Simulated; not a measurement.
## SnSe₂: band-structure calculation (part 2 of 2)

SnSe₂ (P-3m1, 3 atoms in the cell); DFT, HSE06, plane waves, PAW, no spin polarisation; cutoff 420 eV, 6×6×4 k-mesh, fixed occupations. The structure was built on a prototype by a generator. The geometry comes from this level: r2scan-rvv10 (a point of a series of strains). It belongs to a series of runs on one base structure; here: epitaxial_xy strain +2.0%.

Geometry of the input (Å; fractional positions):
```
3.9017  0.0000  0.0000
-1.9508  3.3789  0.0000
0.0000  0.0000  6.1091
Sn 0.0000  0.0000  0.0000
Se 0.3333  0.6667  0.2540
Se 0.6667  0.3333  0.7460
```

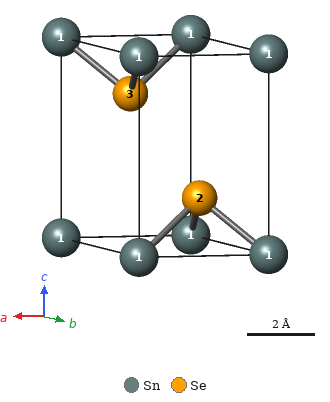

Figure 1. The structure (ball-and-stick view of the cell of the calculation, seen at an oblique angle; atoms are numbered from 1 in the order of the input). An atom can appear more than once, as a periodic image.

File bands.tsv:
```
# k_distance	band_0	band_1	band_2	band_3	band_4	band_5	band_6	band_7	band_8	band_9	band_10	band_11	band_12	band_13	band_14	band_15	band_16	band_17	band_18	band_19	band_20	band_21	band_22	band_23	band_24	band_25	band_26
# fermi_ev = 7.083499
# lock_threshold_ev = 1e-6
# [0, 0, 0] at k_distance = 0.000000
# [0.5, 0, 0] at k_distance = 0.929760
# [0.3333333333, 0.3333333333, 0] at k_distance = 1.466557
# [0, 0, 0.5] at k_distance = 2.656958
# [0.5, 0, 0.5] at k_distance = 3.586718
# [0.3333333333, 0.3333333333, 0.5] at k_distance = 4.123515
# [-0.065104, 0.130208, 0] at k_distance = 5.235228
# [0, 0.445312, 0.322917] at k_distance = 5.969546
# levels_relative_to = fermi_ev
# free_energy_ev = -16970.458053
# largest_residual_norms_ev = 1.003e-4 8.851e-5 1.158e-4 9.580e-5 5.944e-5 1.084e-4 1.086e-4 1.059e-4 9.445e-5 9.646e-5 1.042e-4 1.042e-4 1.535e-4 1.536e-4 1.589e-4 2.670e-4 3.005e-4 6.001e-4 1.225e-3 9.493e-4 7.459e-4 9.905e-4 9.924e-4 1.136e-3 1.274e-3 1.316e-3 1.042e-3
0.000000	-50.589841	-50.589841	-50.589812	-50.589812	-50.550977	-50.550977	-50.550551	-50.550551	-50.535059	-50.534852	-23.379067	-23.379067	-23.330931	-23.318770	-23.318770	-14.974994	-13.167753	-6.511502	-0.823062	-0.823062	-0.527905	-0.527905	0.000000	1.373179	3.562270	5.331007	5.331007
0.929760	-50.589750	-50.589693	-50.589554	-50.589543	-50.550984	-50.550893	-50.550682	-50.550599	-50.534889	-50.534833	-23.429798	-23.366746	-23.334534	-23.301537	-23.296846	-13.350462	-12.806301	-7.609145	-4.568270	-3.117871	-2.846072	-1.300653	-0.356411	1.649575	4.451551	6.121496	6.166208
1.466557	-50.589632	-50.589632	-50.589614	-50.589573	-50.551005	-50.550822	-50.550822	-50.550509	-50.534853	-50.534853	-23.399471	-23.399471	-23.313147	-23.313147	-23.305234	-12.903952	-12.903952	-7.878348	-3.786203	-3.786203	-3.414613	-1.693450	-1.693450	1.842220	7.453620	7.453620	7.907384
2.656958	-50.589842	-50.589842	-50.589820	-50.589820	-50.550824	-50.550824	-50.550714	-50.550714	-50.535011	-50.534909	-23.379110	-23.379110	-23.330801	-23.318793	-23.318793	-14.745157	-13.590456	-5.466987	-2.188438	-0.945391	-0.945391	-0.332109	-0.332109	2.862472	3.477546	4.991017	4.991017
3.586718	-50.589744	-50.589698	-50.589610	-50.589490	-50.550946	-50.550842	-50.550723	-50.550639	-50.534867	-50.534845	-23.429996	-23.366779	-23.334563	-23.301424	-23.296846	-13.227906	-12.906105	-7.764089	-5.133535	-2.623807	-2.056110	-0.938319	-0.839033	1.366245	4.975372	5.641011	6.762022
4.123515	-50.589641	-50.589631	-50.589631	-50.589544	-50.550899	-50.550823	-50.550823	-50.550622	-50.534845	-50.534845	-23.399618	-23.399618	-23.313155	-23.313155	-23.305113	-12.887721	-12.887721	-7.786645	-4.422095	-4.422095	-3.875771	-0.360343	-0.360343	3.093904	5.454555	5.454555	6.956525
5.235228	-50.589825	-50.589815	-50.589801	-50.589783	-50.550979	-50.550963	-50.550572	-50.550555	-50.535039	-50.534848	-23.384647	-23.376699	-23.328218	-23.320308	-23.317155	-14.847686	-13.092960	-6.484433	-1.987731	-1.649089	-0.665276	-0.534152	0.056094	2.308271	4.261068	4.941388	5.594065
5.969546	-50.589755	-50.589696	-50.589611	-50.589509	-50.550966	-50.550860	-50.550705	-50.550618	-50.534882	-50.534840	-23.428415	-23.366879	-23.334168	-23.302289	-23.297755	-13.364857	-12.852490	-7.678363	-4.832505	-2.652000	-2.374921	-0.975793	-0.700229	1.193138	4.918833	6.545825	6.838366
```

File rho_z.tsv:
```
# z_ang	rho[e/angstrom^3]
# format = dft-planar-average/11
# lattice	3.901652316	0.000000000	0.000000000
# lattice	-1.950826158	3.378930023	0.000000000
# lattice	0.000000000	0.000000000	6.109090555
# sites	3
# site	50	0.000000000	0.000000000	0.000000000
# site	34	0.000000000	2.252620015	1.551580657
# site	34	1.950826158	1.126310008	4.557509898
0.000000	1.023459e0
0.135758	9.570891e-1
0.271515	7.926659e-1
0.407273	6.046588e-1
0.543030	4.566941e-1
0.678788	3.715485e-1
0.814545	3.466770e-1
0.950303	3.870221e-1
1.086061	5.217968e-1
1.221818	7.954039e-1
1.357576	1.179534e0
1.493333	1.471837e0
1.629091	1.433000e0
1.764848	1.087480e0
1.900606	6.884418e-1
2.036364	4.107031e-1
2.172121	2.585386e-1
2.307879	1.781506e-1
2.443636	1.298975e-1
2.579394	9.507874e-2
2.715151	7.038376e-2
2.850909	5.500919e-2
2.986666	4.763309e-2
3.122424	4.763309e-2
3.258182	5.500919e-2
3.393939	7.038376e-2
3.529697	9.507874e-2
3.665454	1.298975e-1
3.801212	1.781506e-1
3.936969	2.585386e-1
4.072727	4.107031e-1
4.208485	6.884418e-1
4.344242	1.087480e0
4.480000	1.433000e0
4.615757	1.471837e0
4.751515	1.179534e0
4.887272	7.954039e-1
5.023030	5.217968e-1
5.158788	3.870221e-1
5.294545	3.466770e-1
5.430303	3.715485e-1
5.566060	4.566941e-1
5.701818	6.046588e-1
5.837575	7.926659e-1
5.973333	9.570891e-1
```

File v_z.tsv:
```
# z_ang	v_es[eV]	v_tot[eV]
# format = dft-planar-average/11
# xc	hse06
# density_cutoff_ev	1680
# datasets	Sn=:simpson_from_first_knot:soft:fock:shift=0	Se=:simpson_from_first_knot:soft:fock:shift=0
# lattice	3.901652316	0.000000000	0.000000000
# lattice	-1.950826158	3.378930023	0.000000000
# lattice	0.000000000	0.000000000	6.109090555
# sites	3
# site	50	0.000000000	0.000000000	0.000000000
# site	34	0.000000000	2.252620015	1.551580657
# site	34	1.950826158	1.126310008	4.557509898
0.000000	6.829764e0	-3.232435e0
0.135758	6.534176e0	-3.438273e0
0.271515	5.774871e0	-3.953589e0
0.407273	4.864392e0	-4.530558e0
0.543030	4.092728e0	-4.967159e0
0.678788	3.541489e0	-5.255709e0
0.814545	3.378014e0	-5.273981e0
0.950303	3.714108e0	-4.919540e0
1.086061	4.268131e0	-4.431103e0
1.221818	4.737344e0	-4.047246e0
1.357576	5.115971e0	-3.709950e0
1.493333	5.447120e0	-3.322270e0
1.629091	5.757604e0	-2.830577e0
1.764848	6.088177e0	-2.194822e0
1.900606	6.491664e0	-1.383706e0
2.036364	7.045438e0	-3.639524e-1
2.172121	7.887632e0	9.553795e-1
2.307879	9.101576e0	2.634478e0
2.443636	1.046531e1	4.456310e0
2.579394	1.152095e1	5.953908e0
2.715151	1.213436e1	6.948714e0
2.850909	1.248080e1	7.577151e0
2.986666	1.264182e1	7.889953e0
3.122424	1.264182e1	7.889953e0
3.258182	1.248080e1	7.577151e0
3.393939	1.213436e1	6.948714e0
3.529697	1.152095e1	5.953908e0
3.665454	1.046531e1	4.456310e0
3.801212	9.101576e0	2.634478e0
3.936969	7.887632e0	9.553795e-1
4.072727	7.045438e0	-3.639524e-1
4.208485	6.491664e0	-1.383706e0
4.344242	6.088177e0	-2.194822e0
4.480000	5.757604e0	-2.830577e0
4.615757	5.447120e0	-3.322270e0
4.751515	5.115971e0	-3.709950e0
4.887272	4.737344e0	-4.047246e0
5.023030	4.268131e0	-4.431103e0
5.158788	3.714108e0	-4.919540e0
5.294545	3.378014e0	-5.273981e0
5.430303	3.541489e0	-5.255709e0
5.566060	4.092728e0	-4.967159e0
5.701818	4.864392e0	-4.530558e0
5.837575	5.774871e0	-3.953589e0
5.973333	6.534176e0	-3.438273e0
```

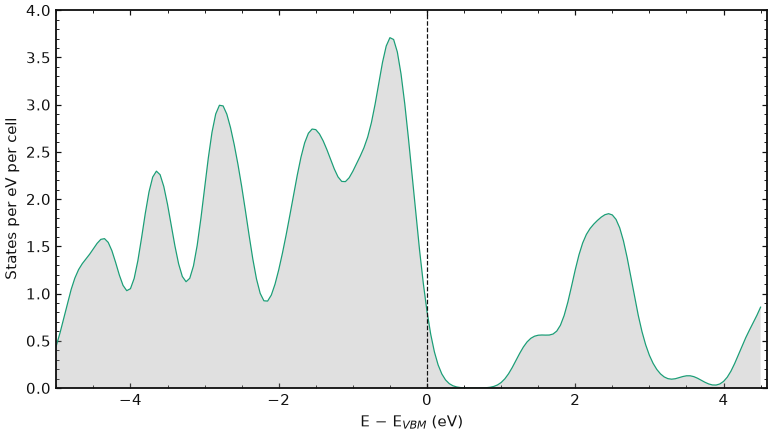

Figure 2. Density of states (the curve is built from the levels of the k mesh with Gaussians 0.4 eV wide, which also blur the band edges), with energies from the valence-band top. There is a gap of 1.30 eV on the k-point mesh. Small ripples come from the finite k-point mesh.

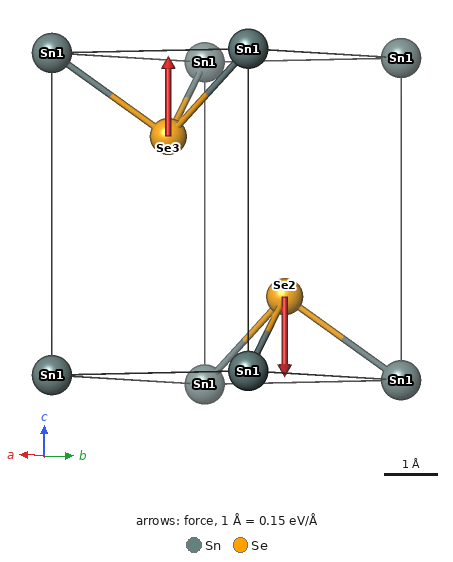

Figure 3. Forces on the atoms as red arrows (ball-and-stick view of the cell of the calculation, seen at an oblique angle; atoms are numbered from 1 in the order of the input). The largest act on Se2, Se3 (0.23 eV/Å). The geometry is not a stationary point of this energy.

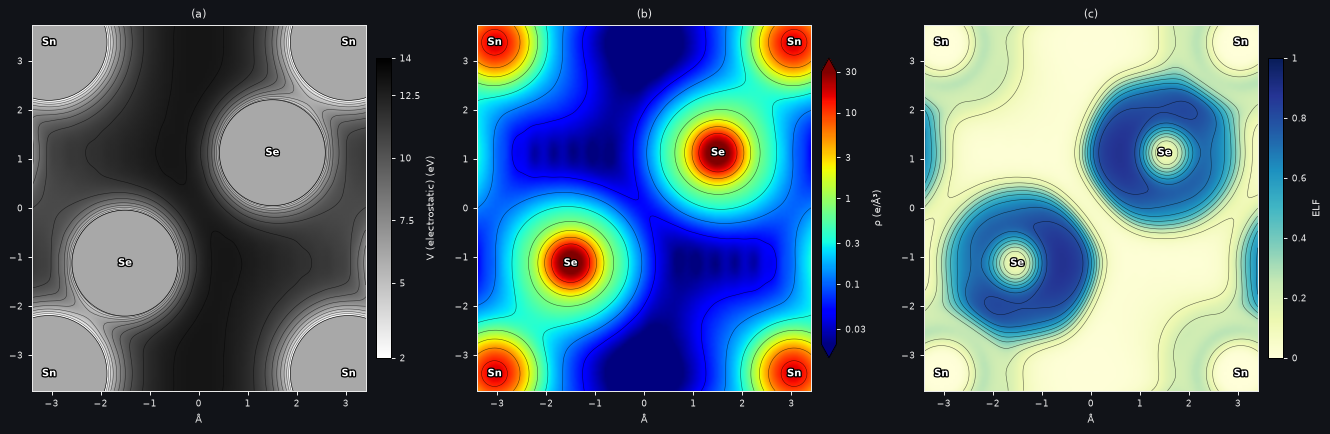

Figure 4. (a) electrostatic potential (local pseudopotential plus Hartree) felt by an electron; (b) valence charge density (pseudo); (c) ELF on the (110) plane of the conventional cell. Grey discs, where drawn, cover atomic cores. Atoms in the plane: Sn and Se. Sn–Se (2.74 Å): ρ is about 0.39 e/Å³ halfway; the ELF is about 0.65 at the midpoint. Away from the nuclei the density in this plane falls to 0.008 e/Å³ at its lowest. Outside the cores the potential energy rises away from the atoms and is highest about 2.5 Å from the nearest atoms; outside the discs it spans about 11 eV, and its zero is arbitrary. The fields are those of the smooth PAW valence density.

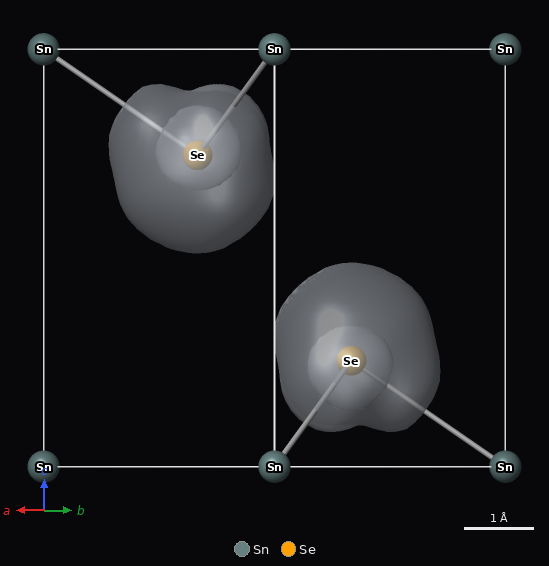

Figure 5. Isosurface of the electron localisation function at 0.7 (grey), seen along [110]. Only the valence region is drawn (cores and ρ < 0.01 e/Å³ removed). Sticks mark near contacts. The outline is the cell set on symmetry axes. Values along some short contacts: Sn–Se (2.74 Å): the ELF is about 0.65 at the midpoint.

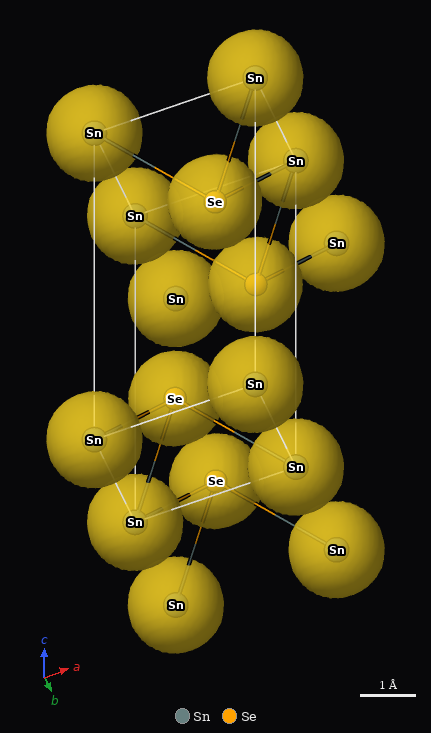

Figure 6. Isosurface of the valence pseudo-density at 0.8 e/Å³ (yellow), seen at an oblique angle. Sticks mark near contacts. The outline is the cell set on symmetry axes. At this value the density breaks into separate islands; it holds about 70 % of the electrons treated as valence (semicore included). It is pinched off along the Sn–Se (2.74 Å) contacts. On the grid the lowest density along these lines, outside the cores, is 0.37 e/Å³ (Sn–Se, 2.74 Å).

Key numbers:

| quantity | value |
| --- | --- |
| outcome | converged |
| space group (tolerance 0.01 Å) | P-3m1 (164) |
| electrons treated | 46 |
| free energy | −16970.4581 eV |
| Fermi energy | 7.083 eV |
| gap on the k-point mesh | 1.30 eV |
| pressure | −1.50 GPa |
| largest force (length of the vector) | 0.230 eV/Å |
| wall time | 63 s (CPU time 91 s) |
| peak memory | 3.1 GiB |

The program warns: the exchange loop's threshold is looser than advised for the stress; the SCF threshold is looser than advised for the printed stress.

Hardware used: one NVIDIA H100 GPU, with 2 threads of AMD EPYC 7R13 (Zen 3). The host was shared, and the program was a development build.
